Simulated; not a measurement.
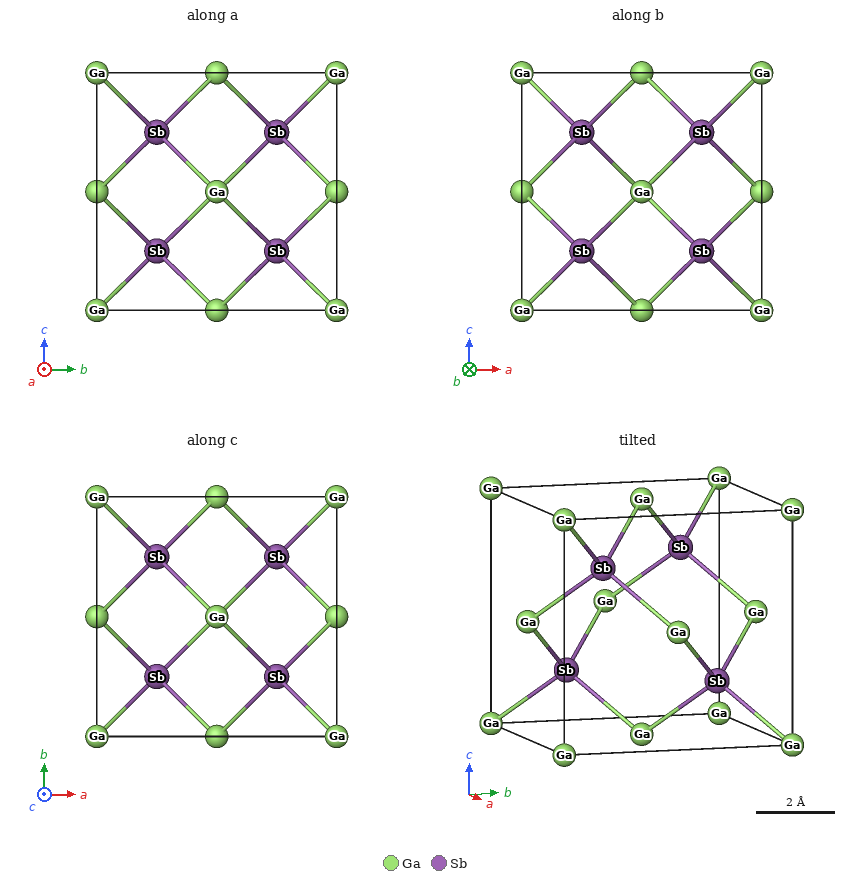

Ball-and-stick representation of a periodic structure, projected along the a axis, along the b axis, along the c axis and slightly off an axis. The parallelepiped is the drawn cell (a repeat of the simulation cell).

Lattice parameters: a = 6.162 Å, b = 6.162 Å, c = 6.107 Å, α = 90.00°, β = 90.00°, γ = 90.00°. Put a along x and b in the xy plane.

**Transcribe the picture into a POSCAR file.**

```
Ga Sb
1.0
     6.162    0.000    0.000
     0.000    6.162    0.000
     0.000    0.000    6.107
Ga Sb
4 4
Direct
  0.0000 0.0000 0.0000
  0.5000 0.5000 0.0000
  0.5000 0.0000 0.5000
  0.0000 0.5000 0.5000
  0.2500 0.2500 0.2500
  0.7500 0.7500 0.2500
  0.7500 0.2500 0.7500
  0.2500 0.7500 0.7500
```

Provenance: a structure type filled with these elements by a generator (whether the compound takes this form wasn't checked). The cell was then strained or its atoms displaced on purpose. The program was used for an electronic-structure calculation on it.

The r2SCAN single point behind this (2 atoms in its input) took 10 s (wall time) on 2 threads (processor not recorded). The program was a development build.
